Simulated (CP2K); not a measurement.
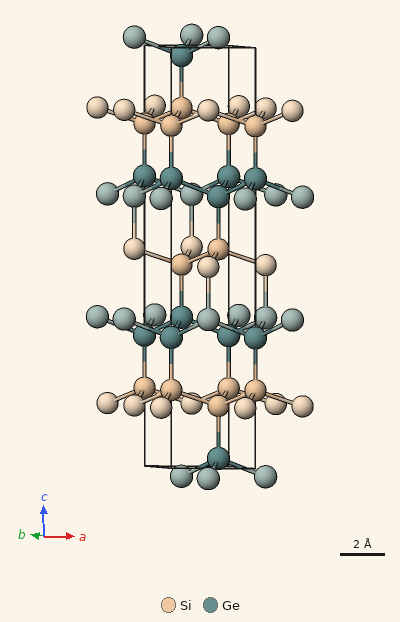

**Figure 1.** The input geometry (ball-and-stick view of the cell 3 times as large as that of the calculation, set on its symmetry axes, seen at an oblique angle; neighbours outside the cell are drawn fainter). An atom can appear more than once, as a periodic image. Near neighbours in the periodic cell (some may lie outside the picture): Si has 1 Ge at 2.40 Å and 3 Si at 2.39 Å; Ge has 3 Ge at 2.42 Å and 1 Si at 2.40 Å.

## Single-point calculation of GeSi

The run: single-point calculation of GeSi (R-3m, 4 atoms in the cell). Method and program: with the settings of its input (CP2K 2026.2).

The structure was built on a prototype by a generator. Some settings of this run were made unusual or wrong on purpose. The geometry comes from this level: r2SCAN.

## Input
```
&GLOBAL
 PROJECT run
 RUN_TYPE ENERGY_FORCE
 PRINT_LEVEL LOW
&END GLOBAL
&FORCE_EVAL
 METHOD QS
 STRESS_TENSOR ANALYTICAL
 &DFT
  BASIS_SET_FILE_NAME BASIS_MOLOPT
  POTENTIAL_FILE_NAME GTH_POTENTIALS
  &QS
   EXTRAPOLATION USE_GUESS
  &END QS
  &MGRID
   CUTOFF 350
   REL_CUTOFF 50
  &END MGRID
  &XC
   &XC_FUNCTIONAL PBE
   &END XC_FUNCTIONAL
  &END XC
  &KPOINTS
   SCHEME MONKHORST-PACK 1 1 1
   SYMMETRY F
   FULL_GRID F
  &END KPOINTS
  &SCF
   ADDED_MOS 10
   EPS_SCF 1e-6
   MAX_SCF 80
   &DIAGONALIZATION
   &END DIAGONALIZATION
   &MIXING
    METHOD BROYDEN_MIXING
    ALPHA 0.3
   &END MIXING
   &SMEAR
    METHOD FERMI_DIRAC
    ELECTRONIC_TEMPERATURE [K] 232
   &END SMEAR
   &PRINT
    &ITERATION_INFO
    &END ITERATION_INFO
   &END PRINT
  &END SCF
  &PRINT
   &BAND_STRUCTURE
    FILE_NAME bands.bs
    ADDED_MOS 6
    &KPOINT_SET
     UNITS B_VECTOR
     SPECIAL_POINT 0.00000000 0.00000000 0.00000000
     NPOINTS 0
    &END KPOINT_SET
    &KPOINT_SET
     UNITS B_VECTOR
     SPECIAL_POINT 0.50000000 0.50000000 0.50000000
     NPOINTS 0
    &END KPOINT_SET
    &KPOINT_SET
     UNITS B_VECTOR
     SPECIAL_POINT 0.81250251 0.18749749 0.50000000
     NPOINTS 0
    &END KPOINT_SET
    &KPOINT_SET
     UNITS B_VECTOR
     SPECIAL_POINT 0.50000000 -0.18749749 0.18749749
     NPOINTS 0
    &END KPOINT_SET
    &KPOINT_SET
     UNITS B_VECTOR
     SPECIAL_POINT 0.50000000 0.00000000 0.00000000
     NPOINTS 0
    &END KPOINT_SET
    &KPOINT_SET
     UNITS B_VECTOR
     SPECIAL_POINT 0.34374875 -0.34374875 0.00000000
     NPOINTS 0
    &END KPOINT_SET
    &KPOINT_SET
     UNITS B_VECTOR
     SPECIAL_POINT 0.65625125 0.00000000 0.34374875
     NPOINTS 0
    &END KPOINT_SET
    &KPOINT_SET
     UNITS B_VECTOR
     SPECIAL_POINT 0.50000000 0.00000000 0.50000000
     NPOINTS 0
    &END KPOINT_SET
    &KPOINT_SET
     UNITS B_VECTOR
     SPECIAL_POINT 0.40885400 0.40885400 -0.17968800
     NPOINTS 0
    &END KPOINT_SET
   &END BAND_STRUCTURE
  &END PRINT
 &END DFT
 &SUBSYS
  &CELL
   A 6.79942009 0.00000000 0.00000000
   B 5.66630467 3.75833806 0.00000000
   C 5.66630467 1.70835542 3.34763002
  &END CELL
  &COORD
   SCALED
   Si 0.18611894 0.18611894 0.18611894
   Ge 0.68897697 0.68897697 0.68897697
   Si 0.81388106 0.81388106 0.81388106
   Ge 0.31102303 0.31102303 0.31102303
  &END COORD
  &KIND Si
   BASIS_SET SZV-MOLOPT-SR-GTH
   POTENTIAL GTH-PBE
  &END KIND
  &KIND Ge
   BASIS_SET SZV-MOLOPT-SR-GTH
   POTENTIAL GTH-PBE
  &END KIND
 &END SUBSYS
 &PRINT
  &STRESS_TENSOR
  &END STRESS_TENSOR
  &FORCES
  &END FORCES
 &END PRINT
&END FORCE_EVAL
```

Hardware: 2 threads of Intel Xeon (Sapphire Rapids), 16 GiB of memory available, shared host.

Launch command:
```bash
cp2k.psmp -i run.inp
```

## What the program printed
```
rtppyi

 CP2K| version string:                                       CP2K version 2026.2
 CP2K|            td4 dftd4_v4_2 s_dftd3 mctc-lib tblite sirius libvori libbqb l
 CP2K|            libvdwxc hdf5 trexio greenx
 CP2K| Input file name                                                   run.inp

 GLOBAL| Force Environment number                                              1
 GLOBAL| Cholesky decomposition library                                ScaLAPACK
 GLOBAL| Direct generalized diagonalization requested                          F
 GLOBAL| Matrix multiplication library                                 ScaLAPACK

 GENERATE|  Preliminary Number of Bonds generated:                             0
 GENERATE|  Achieved consistency in connectivity generation.

 *******************************************************************************
 *******************************************************************************
 **                                                                           **
 **     #####                         ##              ##                      **
 **    ##   ##            ##          ##              ##                      **
 **   ##     ##                       ##            ######                    **
 **   ##     ##  ##   ##  ##   #####  ##  ##   ####   ##    #####    #####    **
 **   ##     ##  ##   ##  ##  ##      ## ##   ##      ##   ##   ##  ##   ##   **
 **   ##  ## ##  ##   ##  ##  ##      ####     ###    ##   ######   ######    **
 **    ##  ###   ##   ##  ##  ##      ## ##      ##   ##   ##       ##        **
 **     #######   #####   ##   #####  ##  ##  ####    ##    #####   ##        **
 **           ##                                                    ##        **
 **                                                                           **
 **                                                ... make the atoms dance   **
 **                                                                           **
 **                      J. Chem. Phys. 152, 194103 (2020)                    **
 **                                                                           **
 *******************************************************************************

 *** available. The full set of unoccupied MOs will be used. Use           ***
 *** 'ADDED_MOS -1' to always use all available MOs and to get rid of this ***
 *** warning.                                                              ***

 TOTAL NUMBERS AND MAXIMUM NUMBERS

  Total number of            - Atomic kinds:                                   2
                             - Atoms:                                          4
                             - Shell sets:                                     4
                             - Shells:                                         8
                             - Primitive Cartesian functions:                 16
                             - Cartesian basis functions:                     16
                             - Spherical basis functions:                     16

  Maximum angular momentum of- Orbital basis functions:                        1
                             - Local part of the GTH pseudopotential:          0
                             - Non-local part of the GTH pseudopotential:      4

 SCF PARAMETERS         Density guess:                                    ATOMIC
                        --------------------------------------------------------
                        max_scf:                                              80
                        max_scf_history:                                       0
                        max_diis:                                              4
                        --------------------------------------------------------
                        eps_scf:                                        1.00E-06
                        eps_scf_history:                                0.00E+00
                        eps_diis:                                       1.00E-01
                        eps_eigval:                                     1.00E-05
                        --------------------------------------------------------
                        level_shift [a.u.]:                             0.000000
                        added MOs                                         8    0
                        --------------------------------------------------------
                        Mixing method:                            BROYDEN_MIXING
                                                charge density mixing in g-space
                        --------------------------------------------------------
                        Smear method:                                FERMI_DIRAC
                        Electronic temperature [K]:                        232.0
                        Electronic temperature [a.u.]:                  7.35E-04
                        Accuracy threshold:                             1.00E-10
                        --------------------------------------------------------
                        No outer SCF

 Extrapolation method: initial_guess

 Number of electrons:                                                         16
 Number of occupied orbitals:                                                  8
 Number of molecular orbitals:                                                16

 Number of orbital functions:                                                 16
 Number of independent orbital functions:                                     16

 SCF WAVEFUNCTION OPTIMIZATION

  ------------------------------------------------------------------------------
     1 NoMix/Diag. 0.30E+00    0.3     1.32015751       -15.3398951523 -1.53E+01
     2 Broy./Diag. 0.30E+00    0.5     0.02826061       -14.8943620378  4.46E-01
     3 Broy./Diag. 0.30E+00    0.5     0.05847663       -14.7488151194  1.46E-01
     4 Broy./Diag. 0.30E+00    0.6     0.00539607       -14.7566089924 -7.79E-03
     5 Broy./Diag. 0.30E+00    0.6     0.00357042       -14.7602176593 -3.61E-03
     6 Broy./Diag. 0.30E+00    0.6     0.00032923       -14.7636405898 -3.42E-03
     7 Broy./Diag. 0.30E+00    0.6     0.00028654       -14.7661644396 -2.52E-03
     8 Broy./Diag. 0.30E+00    0.6     0.00001037       -14.7662633352 -9.89E-05
     9 Broy./Diag. 0.30E+00    0.6     0.00001364       -14.7663613306 -9.80E-05
    10 Broy./Diag. 0.30E+00    0.6     0.00000038       -14.7663509740  1.04E-05

  *** SCF run converged in    10 steps ***

  Electronic density on regular grids:        -15.9999999968        0.0000000032
  Core density on regular grids:               15.9999999958       -0.0000000042
  Total charge density on r-space grids:       -0.0000000010
  Total charge density g-space grids:          -0.0000000010

  Overlap energy of the core charge distribution:               0.00000002161990
  Self energy of the core charge distribution:                -37.23271325769705
  Core Hamiltonian energy:                                      9.99408871580895
  Hartree energy:                                              17.43390739334182
  Exchange-correlation energy:                                 -4.96163384703328
  Electronic entropic energy:                                  -0.00000000000001
  Fermi energy:                                                 0.27076491322669

  Total energy:                                               -14.76635097395966
  Total energy (extrapolated to T->0):                        -14.76635097395966

 KPOINTS| Band Structure Calculation
 KPOINTS| Number of k-point sets                                               9
 KPOINTS| Number of added MOs/bands                                            6
 KPOINTS| Number of k-points in set    1                                       1
 KPOINTS| In units of b-vector [2pi/Bohr]
 KPOINTS| Special point     1 not specifi     0.000000     0.000000     0.000000
 KPOINTS| Time for k-point line                                            0.002
 KPOINTS| Number of k-points in set    2                                       1
 KPOINTS| In units of b-vector [2pi/Bohr]
 KPOINTS| Special point     1 not specifi     0.500000     0.500000     0.500000
 KPOINTS| Time for k-point line                                            0.001
 KPOINTS| Number of k-points in set    3                                       1
 KPOINTS| In units of b-vector [2pi/Bohr]
 KPOINTS| Special point     1 not specifi     0.812503     0.187497     0.500000
 KPOINTS| Time for k-point line                                            0.001
 KPOINTS| Number of k-points in set    4                                       1
 KPOINTS| In units of b-vector [2pi/Bohr]
 KPOINTS| Special point     1 not specifi     0.500000    -0.187497     0.187497
 KPOINTS| Time for k-point line                                            0.001
 KPOINTS| Number of k-points in set    5                                       1
 KPOINTS| In units of b-vector [2pi/Bohr]
 KPOINTS| Special point     1 not specifi     0.500000     0.000000     0.000000
 KPOINTS| Time for k-point line                                            0.001
 KPOINTS| Number of k-points in set    6                                       1
 KPOINTS| In units of b-vector [2pi/Bohr]
 KPOINTS| Special point     1 not specifi     0.343749    -0.343749     0.000000
 KPOINTS| Time for k-point line                                            0.001
 KPOINTS| Number of k-points in set    7                                       1
 KPOINTS| In units of b-vector [2pi/Bohr]
 KPOINTS| Special point     1 not specifi     0.656251     0.000000     0.343749
 KPOINTS| Time for k-point line                                            0.001
 KPOINTS| Number of k-points in set    8                                       1
 KPOINTS| In units of b-vector [2pi/Bohr]
 KPOINTS| Special point     1 not specifi     0.500000     0.000000     0.500000
 KPOINTS| Time for k-point line                                            0.001
 KPOINTS| Number of k-points in set    9                                       1
 KPOINTS| In units of b-vector [2pi/Bohr]
 KPOINTS| Special point     1 not specifi     0.408854     0.408854    -0.179688
 KPOINTS| Time for k-point line                                            0.001

 ENERGY| Total FORCE_EVAL ( QS ) energy [hartree]            -14.766339545580756

 FORCES| Atomic forces [hartree/bohr]
 FORCES|   Atom     x               y               z               |f|
 FORCES|      1  2.63126023E-02  7.93380012E-03  4.85705485E-03   2.79085866E-02
 FORCES|      2  2.02517515E-02  6.10598499E-03  3.73749340E-03   2.14798824E-02
 FORCES|      3 -2.63131480E-02 -7.93382111E-03 -4.85693522E-03   2.79090863E-02
 FORCES|      4 -2.02512057E-02 -6.10596399E-03 -3.73761303E-03   2.14793827E-02
 FORCES| Sum     7.60037866E-13 -1.21215538E-13 -6.16144288E-13
 FORCES| Total atomic force                                       9.85892767E-13

 STRESS| Analytical stress tensor [bar]
 STRESS|                        x                   y                   z
 STRESS|      x        1.37817358690E+05  -7.93445201812E+04  -4.85814296174E+04
 STRESS|      y       -7.93445201812E+04   3.77038134142E+05  -1.46456704797E+04
 STRESS|      z       -4.85814296174E+04  -1.46456704797E+04   3.91990900139E+05
 STRESS| 1/3 Trace                                             3.02282130990E+05
 STRESS| Determinant                                           1.68686501813E+16

 STRESS| Eigenvectors and eigenvalues of the analytical stress tensor [bar]
 STRESS|                        1                   2                   3
 STRESS| Eigenvalues   1.04924262673E+05   4.00958112499E+05   4.00964017799E+05
 STRESS|      x           0.942809417136      0.008891862828     -0.333213651783
 STRESS|      y           0.284277931229     -0.543441101654      0.789846710982
 STRESS|      z           0.174058785402      0.839400204794      0.514889148668
```

## Outcome

- outcome: converged
- space group (tolerance 0.01 Å): R-3m (166)
- electrons treated: 16
- free energy: −401.8126 eV
- band gap: 1.57 eV
- pressure: 30.23 GPa
- largest force (length of the vector): 1.435 eV/Å
- wall time: 7.4 s (CPU time 13 s)
- peak memory: 0.47 GiB

## Diagnosis

Some settings of this run were drawn to be unusual or wrong. It converged; results that depend on the unusual settings are not reference values.
